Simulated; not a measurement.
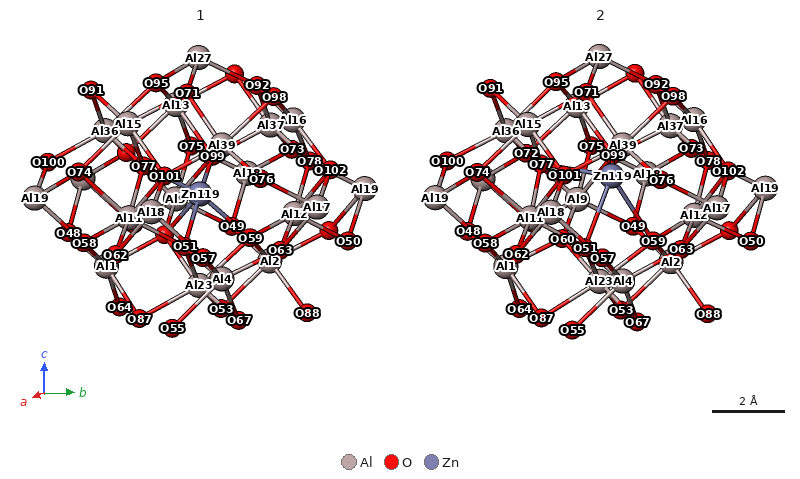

Two geometries of a defect cell of composition Al$_{47}$O$_{71}$Zn (cell charge −1), drawn at one scale. One is the start of a relaxation, the other its converged end. The picture is a ball-and-stick view of the atoms within 5.0 Å of the atom that moves most (axes of the cell of the calculation (origin shifted)), seen slightly off an axis.

Theory: DFT, PBEsol, PAW, plane waves. Settings: plane-wave cutoff 420 eV; k-point mesh 1 × 1 × 1; mesh shifted by (0.25, 0.25, 0.25); collinear spin; atoms relaxed in a fixed cell; force threshold 0.03 eV/Å; at most 80 steps.

Question: Which one is relaxed?

Answer: Structure 2 is the relaxed one. The Zn atom moves most: 0.73 Å along [1 1 1]. By element the largest moves are Zn 0.73 Å, O 0.13 Å, Al 0.13 Å. The cell stays as it was. Some distances before and after: O–Zn 1.959 → 2.802 Å, O–Zn 1.949 → 2.351 Å, O–Zn 1.963 → 2.322 Å, O–Zn 1.874 → 2.057 Å. Near contacts open: O–Zn (1.96 → 2.80 Å). Bond angles that change, for instance: O–Zn–O 165.1° → 128.1°, O–Zn–O 166.1° → 131.3°, Al–O–Zn 132.3° → 112.4°. The energy falls by 3.871 eV per cell of the calculation in 9 geometry steps. The largest force component goes from 3.1 to 0.018 eV/Å. The program noted that the starting moments weren't kept.

Limits of the set-up: the cell is charged, on a uniform background, and energies carry no finite-size correction.

Timing: the PBEsol relaxation behind this (119 atoms in its input) took 23 s on one NVIDIA GB300 GPU, with 8 threads of Arm Neoverse V2. Launch command: `dft run in.yaml --threads 8 --pin off --max-ram 118750MiB --runs-dir r --events-out ev --progress --plain --backend cuda --devices 0,`. The host was shared with other jobs. The program was a development build.
